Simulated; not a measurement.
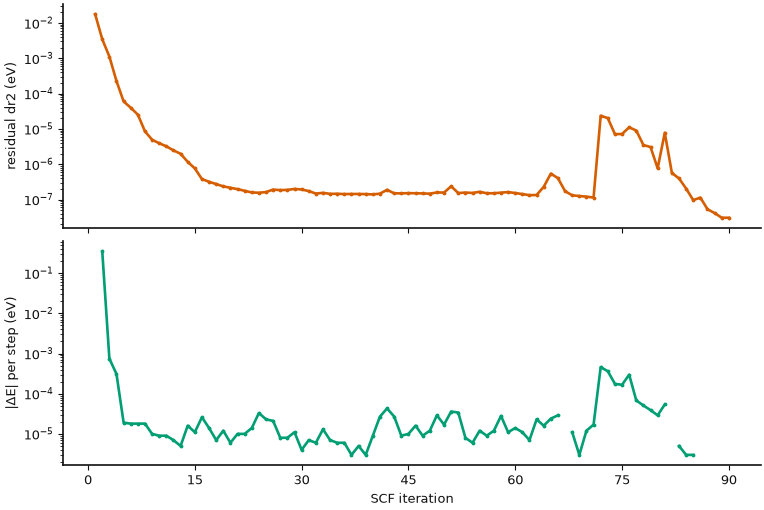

The plot shows the SCF iterations of a calculation: density residual dr2, step-to-step change of the Harris–Foulkes energy. The run starts from the density of an earlier run. Energy differences below 3 × 10⁻⁶ eV aren't drawn.

System: SmBi$_{2}$ClO$_{4}$ (P4/mmm, 8 atoms in the cell).
Method: DFT, PAW plane waves, PBE+U; cutoff 420 eV, 5×5×2 k-mesh, Fermi–Dirac smearing of 0.0387 eV, no spin polarisation, U = 4.23 eV on Sm f.

Question: Did the calculation converge?

Answer: Converged, in 90 iterations. Up to iteration 71 density mixing fails to converge: the residual stalls around 2 × 10⁻⁷ from about step 18 on. After iteration 71 the program gave up density mixing and went on by direct minimisation of the free energy, which closed the SCF.

Question: What is the residual at the start and at the end?

Answer: It starts near 0.02 and ends near 3 × 10⁻⁸ eV.

Run time: the run behind this (8 atoms in its input) took 6.3 min of wall time on one thread (processor not recorded). The program was a development build.
